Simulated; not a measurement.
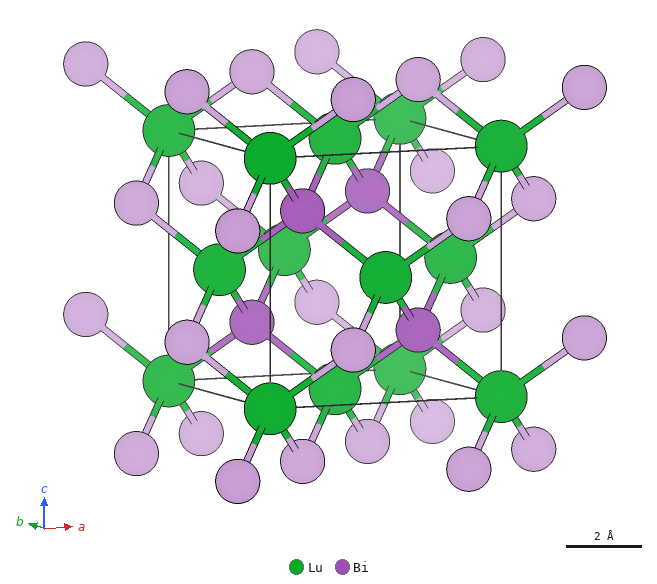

An orthographic ball-and-stick view of the structure, slightly off an axis. The lines enclose the conventional unit cell; boundary atoms appear with their images. The bonded neighbours beyond the faces are included, in fainter colours.

LuBi, space group F-43m (No. 216), a = 6.75 Å, b = 6.75 Å, c = 6.75 Å, α = 90.00°, β = 90.00°, γ = 90.00°.

Method used: DFT PBE, scalar-relativistic, plane waves, PAW. It ran with E_cut = 420 eV, k-points about 0.16 Å⁻¹ apart, Gaussian smearing of 0.05 eV, no spin polarisation.

Question: Does it come out as a metal, or with a gap?

Answer: A semiconductor at this level, with a gap of 1.40 eV on the k-mesh (the true edges may lie between mesh points, so the gap can be somewhat smaller).

Question: State the hydrostatic pressure.

Answer: The computed pressure is 4.2 GPa (compressed: it would expand).

The model was built from a structure type filled with these elements by a generator (whether the compound takes this form wasn't checked). Earlier steps of the study, as a rule a relaxation of our own, may have changed the cell and positions, so they can lie some per cent off the listed ones. It went into a calculation with the program.

At this level of theory the run's own cell isn't at rest (compressed, at 4 GPa), so its distances can differ from those at equilibrium, the more so the softer the solid.

The PBE single point behind this (2 atoms in its input) needed 5 s (wall time) on 2 threads of Arm Neoverse V2, with a peak memory of 0.41 GiB. Command: `dft run input.yaml --threads 2 --pin off --max-ram 2662MiB --backend cpu --events-out ev --progress --plain --runs-dir out`. The host was shared with other jobs. The program was a development build.
